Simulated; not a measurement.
## What a change does: band-structure calculation on YAu

System: YAu (2 atoms in the cell).
Method of run 1: DFT, PBE, all-electron LAPW, scalar-relativistic, no spin polarisation.

Text and figures count atoms from 1; the logs count them from 0 in places.

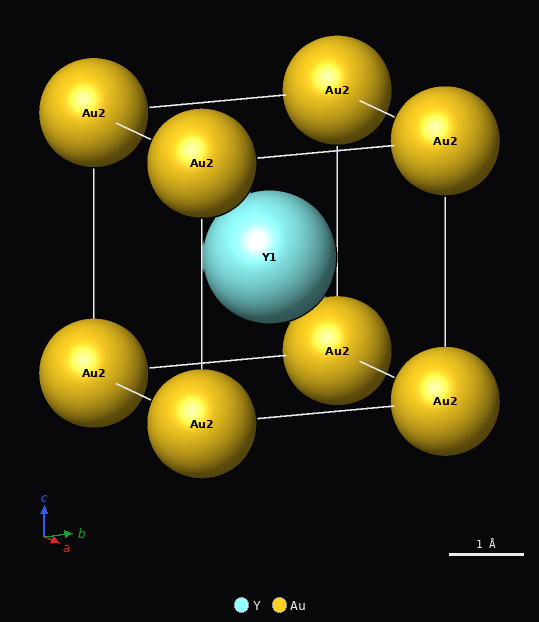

The structure (spheres-only view of the cell of the calculation, seen slightly off an axis; atoms are numbered from 1 in the order of the input).

## Input file, run 1
```yaml
crystal:
  lattice:
    - [3.6045737206, 0.0, 0.0]
    - [0.0, 3.6045737206, 0.0]
    - [0.0, 0.0, 3.6045737206]
  atoms:
    - { symbol: "Y", position: [0.5, 0.5, 0.5] }
    - { symbol: Au, position: [0.0, 0.0, 0.0] }
kpoints:
  mp_grid: { grid: [12, 12, 12] }
  band_path:
    path:
      - [0.0, 0.0, 0.0]
      - [0.0, 0.5, 0.0]
      - [0.5, 0.5, 0.0]
      - [0.0, 0.0, 0.0]
      - [0.5, 0.5, 0.5]
      - [0.0, 0.5, 0.0]
      - [0.5, 0.5, 0.5]
      - [0.5, 0.5, 0.0]
    npoints: 14
scf:
  occupations: { method: fermi_dirac, width: 0.05 }
hamiltonian:
  xc: pbe
  pseudopotentials: { kind: all_electron, lapw: { basis_error: 0.0005 } }
output:
  forces: true
  stress: true
  eigenvalues: true
  populations: true
```

Command:
```bash
dft run input.yaml --threads 1 --pin off --max-ram 2048MiB --backend cpu --events-out ev --progress --plain --runs-dir out
```

Hardware: 1 thread of Arm Neoverse V1, 24 GiB of memory available, shared host.

## Output, shortened to warnings, some set-up lines, iterations and results (run 1)
```
Basis set: ecut = 202.80647224688846 eV, 305 PW (Γ), exchange–correlation at level 2
Symmetry: 48 space group operations
k-points: 84 of 1728
Initial density: superposition of atomic densities (chi_scale 0.1, normalization cell, long waves kept (reshape's long-wave potential 0.00 eV rms))
[...]
SCF iter   1: F=—  HF=-609346.761864 eV  |F-HF|=—  |Δ(HF+E_count)|=         —  Δρ=1.92e-2  dr2=1.52e-1  ethr=2.52e-4  ⟨swp⟩=2.8  Hψ=18969  notcnv=0
SCF iter   2: F=—  HF=-609346.534843 eV  |F-HF|=—  |Δ(HF+E_count)|=   2.27e-1  Δρ=2.03e-2  dr2=4.71e-1  ethr=2.52e-4  ⟨swp⟩=3.0  Hψ=10225  notcnv=0
SCF iter   3: F=—  HF=-609345.999960 eV  |F-HF|=—  |Δ(HF+E_count)|=   5.35e-1  Δρ=1.11e-2  dr2=1.29e-1  ethr=2.52e-4  ⟨swp⟩=2.5  Hψ=9442  notcnv=0
SCF iter   4: F=—  HF=-609345.970754 eV  |F-HF|=—  |Δ(HF+E_count)|=         —  Δρ=4.82e-3  dr2=2.60e-2  ethr=2.15e-4  ⟨swp⟩=2.0  Hψ=8349  notcnv=0
SCF iter   5: F=—  HF=-609345.968108 eV  |F-HF|=—  |Δ(HF+E_count)|=   2.65e-3  Δρ=2.58e-3  dr2=7.21e-3  ethr=4.34e-5  ⟨swp⟩=2.0  Hψ=9106  notcnv=0
SCF iter   6: F=—  HF=-609345.967960 eV  |F-HF|=—  |Δ(HF+E_count)|=   1.47e-4  Δρ=1.27e-3  dr2=2.18e-3  ethr=1.20e-5  ⟨swp⟩=2.0  Hψ=9115  notcnv=0
SCF iter   7: F=—  HF=-609345.967558 eV  |F-HF|=—  |Δ(HF+E_count)|=   4.02e-4  Δρ=7.77e-4  dr2=7.38e-4  ethr=3.63e-6  ⟨swp⟩=2.0  Hψ=9106  notcnv=0
SCF iter   8: F=—  HF=-609345.967176 eV  |F-HF|=—  |Δ(HF+E_count)|=   3.82e-4  Δρ=2.17e-4  dr2=2.52e-5  ethr=4.20e-8  ⟨swp⟩=2.0  Hψ=15359  notcnv=0
SCF iter   9: F=—  HF=-609345.967175 eV  |F-HF|=—  |Δ(HF+E_count)|=   1.48e-6  Δρ=1.05e-4  dr2=6.05e-6  ethr=4.20e-8  ⟨swp⟩=2.1  Hψ=9118  notcnv=0
SCF iter  10: F=—  HF=-609345.967173 eV  |F-HF|=—  |Δ(HF+E_count)|=   1.38e-6  Δρ=2.65e-5  dr2=6.23e-7  ethr=1.01e-8  ⟨swp⟩=2.5  Hψ=9170  notcnv=0
SCF iter  11: F=-609345.967173 eV  HF=-609345.967173 eV  |F-HF|=1.07e-8  |Δ(HF+E_count)|=   1.19e-7  Δρ=7.63e-6  dr2=4.14e-8  ethr=1.04e-9  ⟨swp⟩=2.0  Hψ=9109  notcnv=0
SCF 1 converged in 11 iterations: F = -609345.967173 eV  dr2 = 4.14e-8
NSCF: frozen V_eff on 99 k-points
SCF converged after 11 iterations
Free energy (F): -609345.967173 eV
Harris-Foulkes:  -609345.967173 eV  (|F-HF|=1.07e-8)
Internal energy: -609345.960366 eV  (E = F + TS)
E sigma→0 (E₀):  -609345.963770 eV
Entropy (-TS):   -0.006807 eV (-3.403 meV/atom)
Fermi energy:    17.219630 eV
--- Per-component energies (eV) ---
  E_band       = -4066.509201
  E_kinetic    = 684523.624796
  E_xc         = -12899.656450
  E_electrostatic = -1280969.928712  (all electrons and nuclei)
  E_smearing   = -0.006807  (= −TS)
  E_closure    = 0.000000  (closes the sum)
  E_atoms      = -609336.395180  (free atoms, spherical and without spin; not in F)
  Σ components = -609345.967173   (vs F -609345.967173, Δ=0.00e0)
  Basis errors (estimates in eV, not in F): energy 1.2e-4 per atom: plane waves 9.3e-5 (4.8e-5 summed), levels above the bands 4.0e-51, relativity 2.2e-8, radial functions 2.4e-5, core shells 2.9e-7; eigenvalues (radial functions only) 1.2e-6; not estimated: angular momenta, meshes, grids; target …
--- Forces (eV/Å), atoms counted from 1 ---
  atom   1  Y     -0.00000000    -0.00000000     0.00000000
  atom   2  Au    -0.00000000     0.00000000     0.00000000
  max |Σ_I F_I| component: 1.87e-30 eV/Å
--- Stress (GPa, compression-positive) ---
       -0.012688       0.000000       0.000000
        0.000000      -0.012688       0.000000
        0.000000       0.000000      -0.012688
  P = ⅓ Tr σ = -0.0127 GPa (-0.127 kbar)
--- Löwdin populations: 2 sites ---
  site symbol       q [e]
     0      Y     39.0690
     1     Au     78.6826
  spilling = 0.002105 (of n_electrons = 118.000000)
```

For run 2 the input was changed thus:
```diff
-    npoints: 14
+    npoints: 8
-  pseudopotentials: { kind: all_electron, lapw: { basis_error: 0.0005 } }
+  pseudopotentials:
+    kind: all_electron
+    lapw: { basis_error: 0.0005 }
+    relativity: none
```

What does this change do to the results?

Run 2 is non-relativistic, while run 1 includes scalar relativity. The total energies belong to different models, so their difference says nothing on which is more stable or more accurate. The pressure goes from −0.01 to 9.86 GPa. The SCF takes 9 iterations against 11.

## Output, shortened to warnings, some set-up lines, iterations and results (run 2)
```
Basis set: ecut = 203.8143073696737 eV, 305 PW (Γ), exchange–correlation at level 2
Symmetry: 48 space group operations
k-points: 84 of 1728
Initial density: superposition of atomic densities (chi_scale 0.1, normalization cell, long waves kept (reshape's long-wave potential 0.00 eV rms))
[...]
SCF iter   1: F=—  HF=-576951.214707 eV  |F-HF|=—  |Δ(HF+E_count)|=         —  Δρ=1.94e-2  dr2=1.97e-1  ethr=3.28e-4  ⟨swp⟩=2.9  Hψ=18388  notcnv=0
SCF iter   2: F=—  HF=-576950.810724 eV  |F-HF|=—  |Δ(HF+E_count)|=   4.04e-1  Δρ=1.36e-2  dr2=2.00e-1  ethr=3.28e-4  ⟨swp⟩=3.0  Hψ=10217  notcnv=0
SCF iter   3: F=—  HF=-576950.497285 eV  |F-HF|=—  |Δ(HF+E_count)|=   3.13e-1  Δρ=7.26e-3  dr2=3.91e-2  ethr=3.28e-4  ⟨swp⟩=2.0  Hψ=9317  notcnv=0
SCF iter   4: F=—  HF=-576950.491113 eV  |F-HF|=—  |Δ(HF+E_count)|=         —  Δρ=2.57e-3  dr2=4.35e-3  ethr=6.52e-5  ⟨swp⟩=2.0  Hψ=9141  notcnv=0
SCF iter   5: F=—  HF=-576950.491414 eV  |F-HF|=—  |Δ(HF+E_count)|=   3.01e-4  Δρ=1.03e-3  dr2=6.85e-4  ethr=7.25e-6  ⟨swp⟩=2.0  Hψ=9128  notcnv=0
SCF iter   6: F=—  HF=-576950.491475 eV  |F-HF|=—  |Δ(HF+E_count)|=   6.10e-5  Δρ=1.48e-4  dr2=1.54e-5  ethr=2.57e-8  ⟨swp⟩=2.0  Hψ=15503  notcnv=0
SCF iter   7: F=—  HF=-576950.491456 eV  |F-HF|=—  |Δ(HF+E_count)|=   1.82e-5  Δρ=8.18e-5  dr2=6.65e-6  ethr=2.57e-8  ⟨swp⟩=2.3  Hψ=9153  notcnv=0
SCF iter   8: F=—  HF=-576950.491452 eV  |F-HF|=—  |Δ(HF+E_count)|=   4.79e-6  Δρ=2.48e-5  dr2=3.17e-7  ethr=1.11e-8  ⟨swp⟩=2.0  Hψ=9126  notcnv=0
SCF iter   9: F=-576950.491452 eV  HF=-576950.491452 eV  |F-HF|=3.49e-9  |Δ(HF+E_count)|=   7.30e-8  Δρ=6.22e-6  dr2=1.75e-8  ethr=5.28e-10  ⟨swp⟩=2.0  Hψ=9126  notcnv=0
SCF 1 converged in 9 iterations: F = -576950.491452 eV  dr2 = 1.75e-8
NSCF: frozen V_eff on 57 k-points
SCF converged after 9 iterations
Free energy (F): -576950.491452 eV
Harris-Foulkes:  -576950.491452 eV  (|F-HF|=3.49e-9)
Internal energy: -576950.481083 eV  (E = F + TS)
E sigma→0 (E₀):  -576950.486267 eV
Entropy (-TS):   -0.010369 eV (-5.184 meV/atom)
Fermi energy:    17.531860 eV
--- Per-component energies (eV) ---
  E_band       = -4148.104245
  E_kinetic    = 576792.062848
  E_xc         = -12239.107365
  E_electrostatic = -1141503.436565  (all electrons and nuclei)
  E_smearing   = -0.010369  (= −TS)
  E_closure    = 0.000000  (closes the sum)
  E_atoms      = -576943.003984  (free atoms, spherical and without spin; not in F)
  Σ components = -576950.491452   (vs F -576950.491452, Δ=0.00e0)
  Basis errors (estimates in eV, not in F): energy 1.1e-4 per atom: plane waves 9.0e-5 (4.6e-5 summed), levels above the bands 8.3e-55, relativity 0.0e0, radial functions 2.2e-5, core shells 4.9e-7; eigenvalues (radial functions only) 1.1e-6; not estimated: angular momenta, meshes, grids; target …
--- Forces (eV/Å), atoms counted from 1 ---
  atom   1  Y     -0.00000000    -0.00000000     0.00000000
  atom   2  Au    -0.00000000    -0.00000000     0.00000000
  max |Σ_I F_I| component: 9.53e-31 eV/Å
--- Stress (GPa, compression-positive) ---
        9.864488       0.000000       0.000000
        0.000000       9.864488       0.000000
        0.000000       0.000000       9.864488
  P = ⅓ Tr σ = 9.8645 GPa (98.645 kbar)
--- Löwdin populations: 2 sites ---
  site symbol       q [e]
     0      Y     39.1442
     1     Au     78.6433
  spilling = 0.001801 (of n_electrons = 118.000000)
```

## The two runs side by side

```tsv
quantity	run 1	run 2
outcome	converged	converged
free energy per atom (eV)	−304672.9836	−288475.2457
energy per atom, smearing taken to zero (eV)	−304672.9819	−288475.2431
pressure (GPa)	−0.01	9.86
largest force (eV/Å)	0.000	0.000
SCF iterations	11	9
irreducible k-points	84	84
plane waves at Γ	305	305
wall time (shared host)	48 s	38 s
```

For both runs: Spin–orbit coupling is left out, which matters for Au. For run 2: The cell is under a pressure of 9.9 GPa at this level, so it is not at its volume of zero pressure.
